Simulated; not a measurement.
# LaSb: geometry relaxation

LaSb (P6₃/mmc, 4 atoms in the cell), computed with DFT PBE, scalar-relativistic, plane waves, PAW, no spin polarisation.

The structure was built on a prototype by a generator; it need not be a known phase. It belongs to a series of runs on one base structure; here: volume × 1.040.

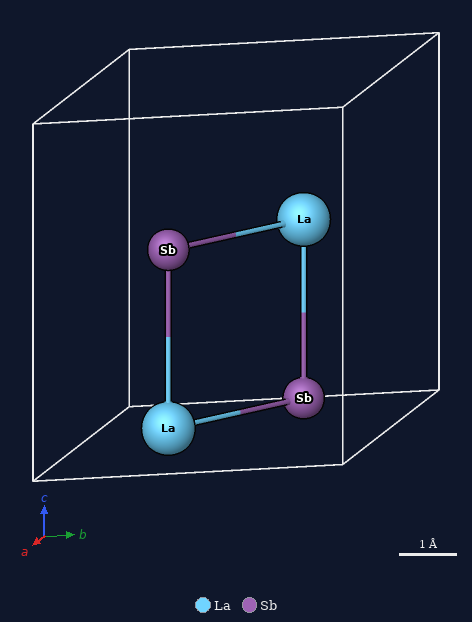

*The structure as given in the input (ball-and-stick view of the cell of the calculation, seen slightly off an axis). An atom can appear more than once, as a periodic image.*

Near neighbours in the periodic cell (some may lie outside the picture): La has 5 Sb at 3.26 to 3.28 Å; Sb has 5 La at 3.26 to 3.28 Å.

Input
```yaml
crystal:
  lattice:
    - [5.6399201045, 0.0, 0.0]
    - [-2.8199600522, 4.8843140859, 0.0]
    - [0.0, 0.0, 6.5603304664]
  atoms:
    - { symbol: La, position: [0.6666666667, 0.3333333333, 0.0626] }
    - { symbol: La, position: [0.3333333333, 0.6666666667, 0.5626] }
    - { symbol: Sb, position: [0.6666666667, 0.3333333333, 0.5626] }
    - { symbol: Sb, position: [0.3333333333, 0.6666666667, 0.0626] }
basis:
  ecutwfc: 420
  ecutrho_ratio: 4
kpoints:
  mp_grid: { grid: [8, 8, 4] }
hamiltonian:
  xc: pbe
scf:
  occupations: { method: gaussian, width: 0.05 }
output:
  forces: true
  stress: true
  eigenvalues: true
  write_density: true
  write_potential: true
  elf: true
  volumetric_format: npy
relax:
  f_tol: 0.01
  max_steps: 40
  cell: { stress_tol: 0.1, fix: [volume] }
```

Command:
```bash
dft run input.yaml --threads 2 --pin off --max-ram 2662MiB --backend cpu --events-out ev --progress --plain --runs-dir out
```

What the program printed
```
Engine: dft, aarch64-unknown-linux-gnu
Pseudopotentials: kind: paw
Pseudopotential: La, paw, valence charge 11, recommended cutoff 420 eV (normal), La.paw
Pseudopotential: Sb, paw, valence charge 15, recommended cutoff 420 eV (normal), Sb.paw
Functional definition: PBE
  parameter kappa = 0.804
  parameter beta = 0.06672455060314922
  exchange = pbe_x(kappa = kappa, mu = beta*pi^2/3)
  correlation = pbe_c(beta = beta)
Crystal: 4 atoms, lattice volume = 180.718 Å³
Basis set: ecut = 420 eV, 3585 PW (Γ), exchange–correlation on 80×80×90 points (8 copies of the dense FFT grid, shifted against one another)
Bands: 32, of which v1, the nominal top of the filled ones, is band 26 counted from 1 (25 counted from 0)
Symmetry: 24 space group operations
Space group: P63/mmc (ITA 194), of the structure as read, at distance tolerance 5.7e-5 Å
k-points: 30 of 256
Non-local potential: La, projectors of the file, l = 0: 3, l = 1: 2, l = 2: 2, l = 3: 3
Non-local potential: Sb, projectors of the file, l = 0: 2, l = 1: 2, l = 2: 2, l = 3: 2
PAW form: soft (Blöchl's): semilocal exchange-correlation on the pseudo side does not see the compensation charge
PAW one-centre angular grid: La, 590 points (default); XC on 64 Gauss nodes
PAW one-centre angular grid: Sb, 590 points (default); XC on 64 Gauss nodes
Initial density: superposition of atomic densities (neutral atoms: chi_scale 0, normalization atom), corrected by the library's trained network
Initial wavefunctions: pseudopotential atomic-orbital guess
Functional: x = pbe(κ = 0.804, μ = 0.2195149727645171), c = pbe(β = 0.06672455060314922)
SCF iter   1: F=—  HF=-25473.248503 eV  |F-HF|=—  |Δ(HF+E_count)|=         —  Δρ=1.72e-3  dr2=5.98e-3  ethr=1.77e-3  ⟨swp⟩=8.4  Hψ=4143  notcnv=0
preconditioner: auto → Resta (q_TF=auto, 2.217 Å⁻¹)  ε∞=7.0  [insulator: Δε(μ)=0.088 eV  Ē_g=4.501 eV  σ=0.050 eV  W_gap=0.73  n_scr=22 (ndim 8)  ℏωp=11.0 eV  f_vac=0.127  D(μ)=0.18/eV (n_scr^D=0)  ε∞_Penn≈7.0]
SCF iter   2: F=—  HF=-25473.246024 eV  |F-HF|=—  |Δ(HF+E_count)|=   2.48e-3  Δρ=9.60e-4  dr2=2.60e-3  ethr=1.15e-5  ⟨swp⟩=3.3  Hψ=2273  notcnv=0  defer=33
SCF iter   3: F=—  HF=-25473.246463 eV  |F-HF|=—  |Δ(HF+E_count)|=   4.39e-4  Δρ=3.50e-4  dr2=3.80e-4  ethr=4.99e-6  ⟨swp⟩=2.9  Hψ=1810  notcnv=0  defer=33
SCF iter   4: F=—  HF=-25473.246563 eV  |F-HF|=—  |Δ(HF+E_count)|=   1.00e-4  Δρ=1.33e-4  dr2=1.05e-4  ethr=7.32e-7  ⟨swp⟩=2.2  Hψ=1643  notcnv=0  defer=33
SCF iter   5: F=—  HF=-25473.246658 eV  |F-HF|=—  |Δ(HF+E_count)|=   9.51e-5  Δρ=5.52e-5  dr2=1.87e-5  ethr=2.02e-7  ⟨swp⟩=2.0  Hψ=1125  notcnv=0  defer=33
SCF iter   6: F=—  HF=-25473.246697 eV  |F-HF|=—  |Δ(HF+E_count)|=   3.84e-5  Δρ=2.33e-5  dr2=1.52e-6  ethr=3.60e-8  ⟨swp⟩=2.5  Hψ=1609  notcnv=0  defer=33
SCF iter   7: F=-25473.246700 eV  HF=-25473.246700 eV  |F-HF|=2.44e-8  |Δ(HF+E_count)|=   3.21e-6  Δρ=5.77e-6  dr2=9.57e-8  ethr=1.92e-10  ⟨swp⟩=19.1  Hψ=9652  notcnv=0
SCF 1 converged in 7 iterations: F = -25473.246700 eV  dr2 = 9.57e-8
  greatest PAW one-centre occupation: 0.995 electrons in one spin orbital (limit 2), on the Sb atom at site 3 (counted from 0), in its partial waves of l = 2
relax step   1: F+E_penalty+E_count = -25473.24669991 eV  Δ(F+E_penalty+E_count) = +0.000e0 eV  max|allowed force component| = 2.544e-17 eV/Å  Δτ_max = 0.0000 Å  P = -1.418 GPa  Ω = 180.718 Å³  fix = [volume]  reactions: volume -1.418 GPa  (7 SCF iters, dr2 threshold 1.00e-7 eV, accepted)
Initial density: handed on by an earlier stage of this run
Initial wavefunctions: those handed on with the density
iter 1 solved again at ethr=3.78e-8 eV; its pass at ethr=3.10e-3 eV (dr2=1.96e-5 eV) is discarded
SCF iter   1: F=—  HF=-25473.246909 eV  |F-HF|=—  |Δ(HF+E_count)|=         —  Δρ=1.52e-4  dr2=7.74e-5  ethr=3.78e-8  ⟨swp⟩=4.5  Hψ=7339  notcnv=0
eigensolver tolerance schedule calibrated: the retry pair's looser diagonalisation under-reported the residual by θ = 0.75 (0.15/decade); ethr = c·dr2/N_el runs at the constant in force after the calibration composes with the one it found (an armed cap, an earlier calibration), c = 4.3e-2
preconditioner: auto → Resta (q_TF=auto, 2.217 Å⁻¹)  ε∞=7.1  [insulator: Δε(μ)=0.108 eV  Ē_g=4.462 eV  σ=0.050 eV  W_gap=0.83  n_scr=22 (ndim 8)  ℏωp=11.0 eV  f_vac=0.121  D(μ)=0.12/eV (n_scr^D=0)  ε∞_Penn≈7.1]
SCF iter   2: F=—  HF=-25473.246882 eV  |F-HF|=—  |Δ(HF+E_count)|=   2.70e-5  Δρ=9.23e-5  dr2=2.91e-5  ethr=3.78e-8  ⟨swp⟩=2.0  Hψ=1200  notcnv=0
SCF iter   3: F=—  HF=-25473.246872 eV  |F-HF|=—  |Δ(HF+E_count)|=   1.01e-5  Δρ=1.13e-5  dr2=2.99e-7  ethr=2.43e-8  ⟨swp⟩=2.0  Hψ=1740  notcnv=0
SCF iter   4: F=—  HF=-25473.246872 eV  |F-HF|=—  |Δ(HF+E_count)|=   7.27e-8  Δρ=3.82e-6  dr2=5.00e-8  ethr=3.29e-11  ⟨swp⟩=15.6  Hψ=8429  notcnv=0
SCF iter   5: F=-25473.246872 eV  HF=-25473.246872 eV  |F-HF|=3.77e-9  |Δ(HF+E_count)|=   1.23e-8  Δρ=1.10e-6  dr2=5.25e-9  ethr=3.29e-11  ⟨swp⟩=9.8  Hψ=6407  notcnv=0
SCF 2 converged in 5 iterations: F = -25473.246872 eV  dr2 = 5.25e-9
relax step   2: F+E_penalty+E_count = -25473.24687215 eV  Δ(F+E_penalty+E_count) = -1.722e-4 eV  max|allowed force component| = 1.966e-17 eV/Å  Δτ_max = 0.0000 Å  P = -1.402 GPa  Ω = 180.718 Å³  energy of the carried Pulay correction = -3.700e-7 eV  fix = [volume]  reactions: volume -1.402 GPa  (5 SCF iters, dr2 threshold 3.95e-8 eV, accepted)
Initial wavefunctions: pseudopotential atomic-orbital guess (no wavefunctions were taken with the density)
iter 1 solved again at ethr=8.21e-7 eV; its pass at ethr=3.10e-3 eV (dr2=4.27e-4 eV) is discarded
SCF iter   1: F=—  HF=-25473.246864 eV  |F-HF|=—  |Δ(HF+E_count)|=         —  Δρ=1.88e-6  dr2=7.77e-9  ethr=8.21e-7  ⟨swp⟩=4.9  Hψ=7195  notcnv=0
eigensolver tolerance schedule: the retry pair's looser diagonalisation over-reported the residual by 54914.89 of it (diagonalisation noise at an unbounded share of the residual, at the tolerance the schedule requests for it); recorded, not acted on — ethr = c·dr2/N_el stays at c = 1.0e-1
preconditioner: auto → Resta (q_TF=auto, 2.217 Å⁻¹)  ε∞=7.1  [insulator: Δε(μ)=0.107 eV  Ē_g=4.462 eV  σ=0.050 eV  W_gap=0.83  n_scr=22 (ndim 8)  ℏωp=11.0 eV  f_vac=0.121  D(μ)=0.13/eV (n_scr^D=0)  ε∞_Penn≈7.1]
SCF iter   2: F=—  HF=-25473.246875 eV  |F-HF|=—  |Δ(HF+E_count)|=   1.06e-5  Δρ=9.77e-7  dr2=3.20e-9  ethr=1.49e-11  ⟨swp⟩=4.5  Hψ=3213  notcnv=0
SCF iter   3: F=—  HF=-25473.246875 eV  |F-HF|=—  |Δ(HF+E_count)|=   1.67e-9  Δρ=6.34e-7  dr2=1.84e-9  ethr=6.16e-12  ⟨swp⟩=1.4  Hψ=973  notcnv=0
SCF iter   4: F=-25473.246875 eV  HF=-25473.246875 eV  |F-HF|=7.64e-11  |Δ(HF+E_count)|=   2.32e-9  Δρ=2.94e-7  dr2=1.34e-10  ethr=1.00e-12  ⟨swp⟩=11.1  Hψ=6495  notcnv=0
SCF 3 converged in 4 iterations: F = -25473.246875 eV  dr2 = 1.34e-10
relax step   3: F+E_penalty+E_count = -25473.24687505 eV  Δ(F+E_penalty+E_count) = -2.897e-6 eV  max|allowed force component| = 7.951e-17 eV/Å  Δτ_max = 0.0000 Å  P = -1.402 GPa  Ω = 180.718 Å³  fix = [volume]  reactions: volume -1.402 GPa  stress off target by 2.21e-3 GPa on what of the cell is left free  SCF on the basis re-selected at this cell (its energy is not comparable with the rows above)  (4 SCF iters)
```

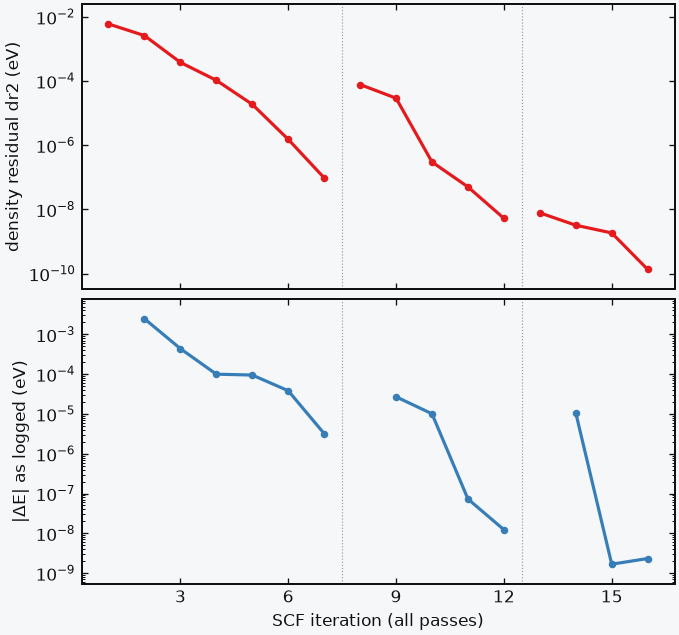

*Convergence of the self-consistent field: density residual dr2 and size of the energy change against the SCF iteration. The dotted lines part the SCF passes of the relaxation: geometry steps, rejected trials and re-solves on a re-selected basis.*

The passes take 7, 5 and 4 iterations.

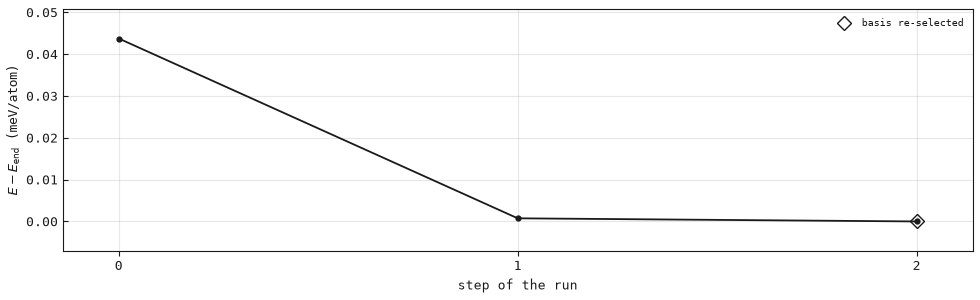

*Progress of the relaxation, step by step (the first geometry is step 0 here and step 1 in the log).*

After 1 geometry step the energy has fallen by next to nothing (0.0 meV per atom). All forces vanish by symmetry, so only the cell relaxes. Pressure: −1.42 GPa at the start and −1.40 GPa at the end. No atom moves by more than 0.005 Å relative to the cell. Among the contacts that change: La1–Sb3 3.280 → 3.275 Å. The space group stays P6_3/mmc (No. 194). A last SCF at the same geometry on a re-selected plane-wave basis shifts the energy by next to nothing (0.0 meV per atom). (Atoms are counted from 1 in the order of the input.)

```
basis re-selected at this cell: Δ(F+E_penalty+E_count) = -2.897e-6 eV, ΔP = -0.000 GPa vs the last step (what re-selecting the basis moved, of the pressure what is left beyond the Pulay correction that the steps carried, after the strain that the cell walked since its last selection, with what the two solves' SCF thresholds leave and, on support functions, any second-order correction that the steps lacked; it is no measure of the basis error at this ecutwfc). This SCF's stress stands 2.21e-3 GPa from its target on what of the cell is left free (relax.cell.stress_tol is 1.00e-1 GPa) and its largest allowed force component is 7.95e-17 eV/Å (relax.f_tol is 1.00e-2 eV/Å): within both
SCF converged after 4 iterations
Free energy (F): -25473.246875 eV
Harris-Foulkes:  -25473.246875 eV  (|F-HF|=7.64e-11)
Internal energy: -25473.246716 eV  (E = F + TS)
E sigma→0 (E₀):  -25473.246795 eV
Entropy (-TS):   -0.000159 eV (-0.040 meV/atom)
Fermi energy:    6.724011 eV
--- Per-component energies (eV) ---
  E_band       = -591.401735
  E_kinetic    = 793.578059
  E_local      = -5140.981920  (includes V_loc(G=0)·N_el)
  E_nonlocal   = 918.191039
  E_hartree    = 2222.420742
  E_xc         = -552.925238
  E_vxc        = -484.099268  (∫ρ·V_xc dr)
  E_paw        = -19987.343654  (= ΣΔE_a)
  E_vpaw       = -1122.931040  (= ΣTr[D̂ρ^β])
  E_aug_tail   = -0.000004  (compensation charges beyond the density's cutoff)
  E_ewald      = -3726.185739
  E_smearing   = -0.000159  (= −TS)
  E_closure    = 0.000000  (closes the sum)
  Σ components = -25473.246875   (vs F -25473.246875, Δ=0.00e0)
--- Forces (eV/Å), atoms counted from 1 ---
  atom   1  La    -0.00000000     0.00000000     0.00000000
  atom   2  La     0.00000000    -0.00000000    -0.00000000
  atom   3  Sb    -0.00000000     0.00000000     0.00000000
  atom   4  Sb     0.00000000    -0.00000000    -0.00000000
  max |Σ_I F_I| component: 2.43e-17 eV/Å
--- Stress (GPa, compression-positive) ---
       -1.400559      -0.000000      -0.000000
       -0.000000      -1.400559      -0.000000
       -0.000000      -0.000000      -1.403869
  P = ⅓ Tr σ = -1.4017 GPa (-14.017 kbar)
--- Band table (eV; the first three rows and the last of 30) ---
  k-point 0: bands = ["-26.4444", "-26.4313", "-21.0264", "-21.0215", "-21.0198", "-21.0198", "-21.0196", "-21.0196", "-21.0042", "-21.0042", "-21.0021", "-21.0021", "-10.1723", "-10.1523", "-10.1523", "-10.0870", "-10.0870", "-10.0093", "-1.9882", "-1.5304", "5.0840", "5.0840", "5.1900", "5.1900", "5.3708", "6.6870", "7.4412", "7.4412", "7.8223", "8.1403", "8.1403", "8.2100"]
  k-point 1: bands = ["-26.4421", "-26.4328", "-21.0272", "-21.0237", "-21.0198", "-21.0198", "-21.0197", "-21.0197", "-21.0039", "-21.0039", "-21.0024", "-21.0024", "-10.1527", "-10.1424", "-10.1424", "-10.0962", "-10.0962", "-10.0379", "-1.8054", "-1.4639", "4.8540", "5.0138", "5.0138", "5.0663", "5.0663", "5.5768", "7.7633", "7.7633", "7.9030", "8.1431", "8.1431", "8.1636"]
  k-point 2: bands = ["-26.4370", "-26.4370", "-21.0270", "-21.0270", "-21.0198", "-21.0198", "-21.0198", "-21.0198", "-21.0031", "-21.0031", "-21.0031", "-21.0031", "-10.1190", "-10.1190", "-10.1190", "-10.1190", "-10.0997", "-10.0997", "-1.5007", "-1.5007", "4.6102", "4.6102", "4.9551", "4.9551", "4.9551", "4.9551", "8.0565", "8.0565", "8.0768", "8.0768", "8.0768", "8.0768"]
  k-point 29: bands = ["-26.4364", "-26.4364", "-21.0284", "-21.0284", "-21.0192", "-21.0192", "-21.0171", "-21.0171", "-21.0032", "-21.0032", "-21.0032", "-21.0032", "-10.2365", "-10.2365", "-10.1383", "-10.1383", "-10.0216", "-10.0216", "-1.2034", "-1.2034", "4.0623", "4.0623", "5.3314", "5.3314", "5.4297", "5.4297", "7.7692", "7.7692", "8.0665", "8.0665", "8.1510", "8.1510"]
--- Relaxed structure (2 steps of the walk, 2 accepted, 1 SCFs on fresh bases) ---
  F+E_penalty+E_count = -25473.24687505 eV   max|allowed force component| = 7.951e-17 eV/Å   (the final SCF, on the basis selected at the relaxed cell)
  cell:  # Å, volume = 180.7183 Å³
    - [5.644405990100488, -2.889053966109818e-11, -8.293960594659951e-20]
    - [-2.822202995025224, 4.8881989767145235, 4.146980297293236e-20]
    - [-9.647498788566619e-20, 3.3521494870778985e-34, 6.549906979003634]
  atoms:
    - { symbol: La, position: [0.6666666666666666, 0.3333333333333333, 0.0626] }
    - { symbol: La, position: [0.3333333333333333, 0.6666666666666665, 0.5626] }
    - { symbol: Sb, position: [0.6666666666666666, 0.3333333333333333, 0.5626] }
    - { symbol: Sb, position: [0.3333333333333333, 0.6666666666666665, 0.0626] }
```

Trajectory as extended XYZ (Å, eV, eV/Å), 3 frames, from step=1 to step=3
```
4
Lattice="5.6399 0.0000 0.0000 -2.8200 4.8843 0.0000 0.0000 0.0000 6.5603" Properties=species:S:1:pos:R:3:forces:R:3 step=1 energy=-25473.24670 pressure_GPa=-1.42
La    2.8200    1.6281    0.4107    0.0000   0.0000   0.0000
La    0.0000    3.2562    3.6908    0.0000   0.0000   0.0000
Sb    2.8200    1.6281    3.6908    0.0000   0.0000   0.0000
Sb    0.0000    3.2562    0.4107    0.0000   0.0000   0.0000
4
Lattice="5.6444 0.0000 0.0000 -2.8222 4.8882 0.0000 0.0000 0.0000 6.5499" Properties=species:S:1:pos:R:3:forces:R:3 step=2 energy=-25473.24687 pressure_GPa=-1.40
La    2.8222    1.6294    0.4100    0.0000   0.0000   0.0000
La    0.0000    3.2588    3.6850    0.0000   0.0000   0.0000
Sb    2.8222    1.6294    3.6850    0.0000   0.0000   0.0000
Sb    0.0000    3.2588    0.4100    0.0000   0.0000   0.0000
4
Lattice="5.6444 0.0000 0.0000 -2.8222 4.8882 0.0000 0.0000 0.0000 6.5499" Properties=species:S:1:pos:R:3:forces:R:3 step=3 energy=-25473.24688 pressure_GPa=-1.40
La    2.8222    1.6294    0.4100    0.0000   0.0000   0.0000
La    0.0000    3.2588    3.6850    0.0000   0.0000   0.0000
Sb    2.8222    1.6294    3.6850    0.0000   0.0000   0.0000
Sb    0.0000    3.2588    0.4100    0.0000   0.0000   0.0000
```

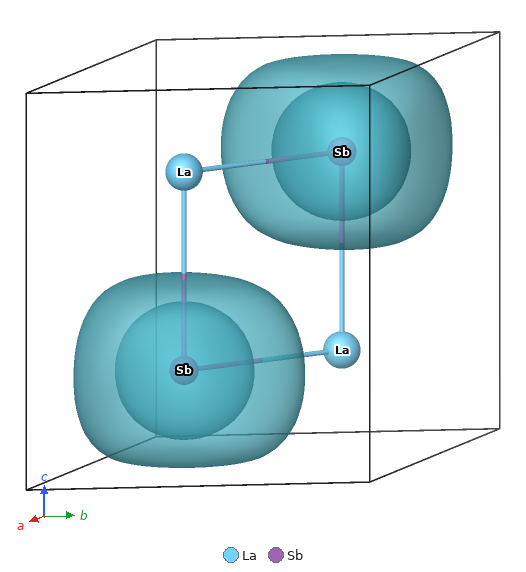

*Isosurface of the electron localisation function at 0.5 (cyan), seen slightly off an axis. Core shells and regions of very low density are left out. Sticks mark near contacts. The outline is the cell set on symmetry axes.*

Profiles from the grid: La–Sb (3.26 Å): the ELF peaks at about 0.65 in the valence shell of Sb, 1.3 Å from its nucleus, and drops to about 0.25 between the two atoms. The plotted fields are those of the smooth pseudo-waves, so they aren't physical inside the PAW spheres.

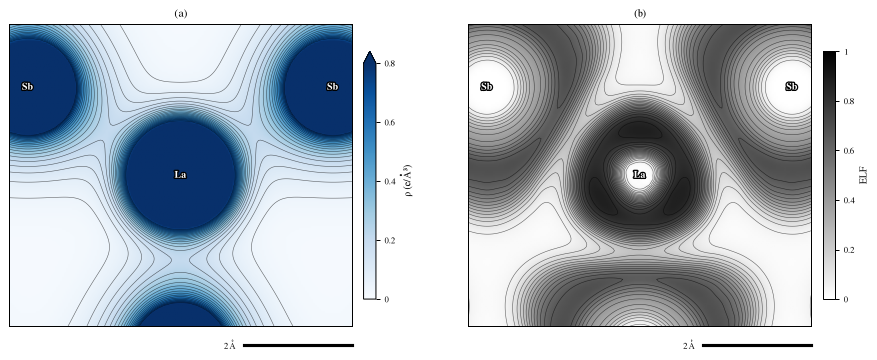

*(a) valence pseudo-density; (b) electron localisation function on the (001) plane of the conventional cell.*

La–Sb (3.26 Å): ρ is about 0.21 e/Å³ halfway; the ELF peaks at about 0.65 in the valence shell of Sb, 1.3 Å from its nucleus, and drops to about 0.25 between the two atoms. Away from the nuclei the density in this plane falls to 0.007 e/Å³ at its lowest. The strong features right at La lie inside the PAW spheres (semicore, d or f shells) and say nothing about bonding.

Key numbers

```tsv
quantity	value
outcome	converged
space group (tolerance 0.01 Å)	P6₃/mmc (194)
electrons treated	52
free energy	−25473.2469 eV
Fermi energy	6.724 eV
gap on the k-point mesh	0.11 eV
pressure	−1.40 GPa
final volume	180.72 Å³
largest force (length of the vector) at the end	under 0.001 eV/Å
final cell	a = 5.644 Å, b = 5.644 Å, c = 6.550 Å, α = 90.00°, β = 90.00°, γ = 120.00°
hardware	2 threads of Arm Neoverse V2, 24 GiB of memory available, shared host
wall time	21 s (CPU time 42 s)
peak memory	0.53 GiB
```
